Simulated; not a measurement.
Structure (in its standard cell), the input geometry of an electronic-structure calculation (not necessarily at equilibrium); the starting structure was generated, so it need not be a known form of this composition:

Space group P6/mmm (No. 191). a = 4.468 Å, b = 4.468 Å, c = 2.649 Å, α = 90.00°, β = 90.00°, γ = 120.00°
```json
{"atom": "Pd", "site": "1a", "symmetry": "6/mmm", "x": "0.0000", "y": "0.0000", "z": "0.0000"}
{"atom": "Pd", "site": "2d", "symmetry": "-6m2", "x": "0.3333", "y": "0.6667", "z": "0.5000"}
```

Q: What does the kinematic electron diffraction pattern along [101] look like at 80 kV (B = 0.3 Å²)?

A: The spots form a centred rectangular net whose two shortest vectors correspond to d = 3.87 Å and 2.19 Å, 73.6° apart. They are 0 1 0 (itself too weak to see) and 1 0 -1. The pattern has symmetry 2mm. Reflections such as 0 1 0, 0 2 0, 2 -2 -2 are allowed by the space group alone, but for these atoms absent or too weak to see.

Strongest reflections with d > 0.80 Å, one of each family (|F|² from tabulated Gaussian fits of the electron scattering factors, times a small damping for the curvature of the Ewald sphere):

| hkl | d (Å) | I (strongest = 100) |
| --- | --- | --- |
| 1 0 -1 | 2.186 | 100 |
| 0 3 0 | 1.290 | 80 |
| 2 -1 -2 | 1.139 | 57 |
| 1 2 -1 | 1.280 | 35 |
| 2 2 -2 | 0.854 | 23 |
| 1 3 -1 | 0.995 | 17 |

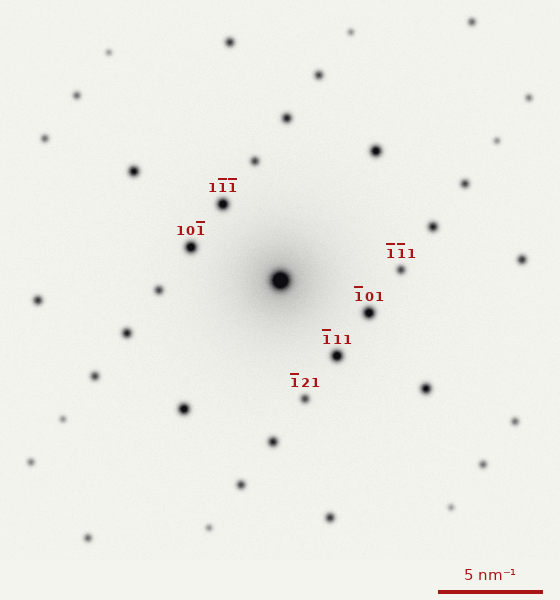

Calculated pattern, seen from the source side with [101] pointing towards the source.

Run time: the calculation behind this (3 atoms in its input) took 92 s of wall time on one thread of Intel Xeon Platinum 8259CL (Skylake/Cascade Lake). Command: `dft run input.yaml --threads 1 --pin off --max-ram 3584MiB --backend cpu --events-out ev --progress --plain --runs-dir out`. The host was shared, so the time is rough. The program was a development build.
